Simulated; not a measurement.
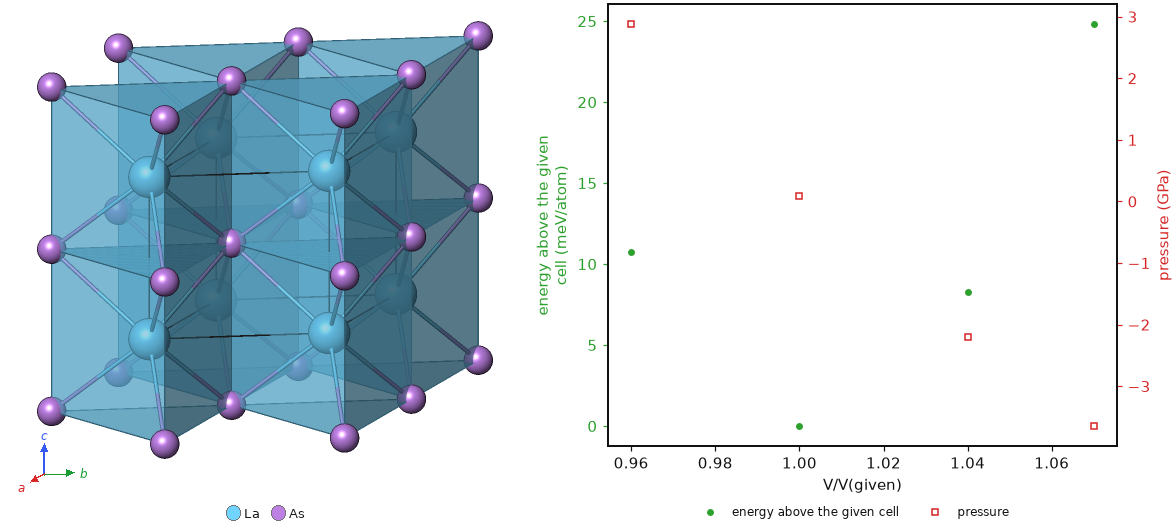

The figure shows the energy above the given cell and pressure against V/V(given) for LaAs, space group P-6m2 (No. 187) (cell built by us, not taken from a database). The conventional cell is drawn beside the plot.

Cell as given: a = 4.230 Å, b = 4.230 Å, c = 3.877 Å, α = 90.00°, β = 90.00°, γ = 120.00°; 2 atoms.

How it was computed, with an electronic-structure code: plane-wave density functional theory, PAW datasets, Gaussian smearing 0.05 eV: equation of state, the given cell scaled in volume with shape and atoms relaxed at each volume (as far as symmetry leaves them free); third-order Birch-Murnaghan fit. Level: r2SCAN, no spin polarisation.

```tsv
setting	value
PAW set	soft_2
wave cutoff	500 eV
k mesh	10×10×10
symmetry use	detected
```

V(given) is 30.04 Å³/atom.

The points at V/V(given) 0.98 and 1.02 are left out of the plot. What values does the calculation give there?

| V/V(given) | energy above the given cell (meV/atom) | pressure (GPa) |
| --- | --- | --- |
| 0.98 | 2.74 | 1.410 |
| 1.02 | 1.99 | −1.116 |

Wall-clock times with 2 atoms in the input, where recorded: r2SCAN single point, 40 s; r2SCAN fixed-volume relaxation (5 runs), 36 to 43 s each. They ran on 2 threads of Arm Neoverse V2. This isn't a like-for-like benchmark. The hosts were shared with other jobs. The program was a development build.
